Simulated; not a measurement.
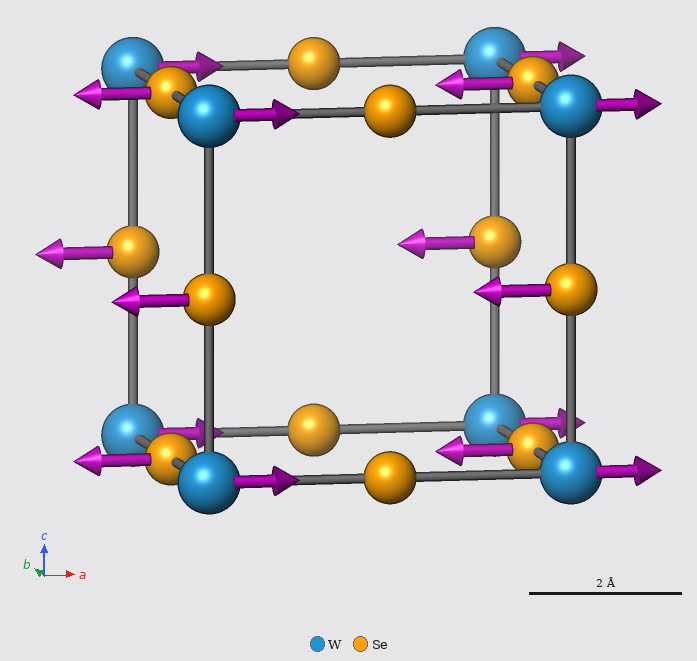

The lowest optical mode of crystalline WSe$_{3}$ (a generated structure), space group Pm-3m (No. 221), at the zone centre. Displacements are drawn as purple arrows; their common scale and sign are arbitrary. Style: ball-and-stick. Shown: the cell of the calculation, slightly off an axis.

These are results of an electronic-structure code, DFT PBEsol, scalar-relativistic, plane waves, PAW, not measurements. Settings: plane-wave cutoff 420 eV; k-point mesh 10 × 10 × 10; occupations fermi dirac; smearing width 0.15 eV; no spin polarisation.

The frequencies depend somewhat on the k-mesh and the smearing.

### Is this crystal at a minimum with respect to the drawn distortion?

No. This is the T₁u mode (triply degenerate; one member of the set is drawn) at 42i cm⁻¹, the lowest optical level, infrared-active by symmetry. All motion is along a; it mainly bends the Se–W bonds; the kinetic energy is shared as Se 54 %, W 46 %. In this calculation the crystal has no gap, so free carriers would screen its infrared response. The frequency is imaginary, so the structure is unstable against this distortion. Freezing in the drawn pattern lowers the space group from Pm-3m to P4mm (No. 99).

Run time: the PBEsol phonon run behind this took 15 min of wall time on 4 threads of Intel Xeon at 2.5 GHz (Skylake/Cascade Lake), with a peak memory of 2.4 GiB. The command was `dft run input.yaml --threads 4 --pin off --max-ram 12288MiB --backend cpu --events-out ev --progress --plain --runs-dir out`. The host was shared, and the program was a development build.
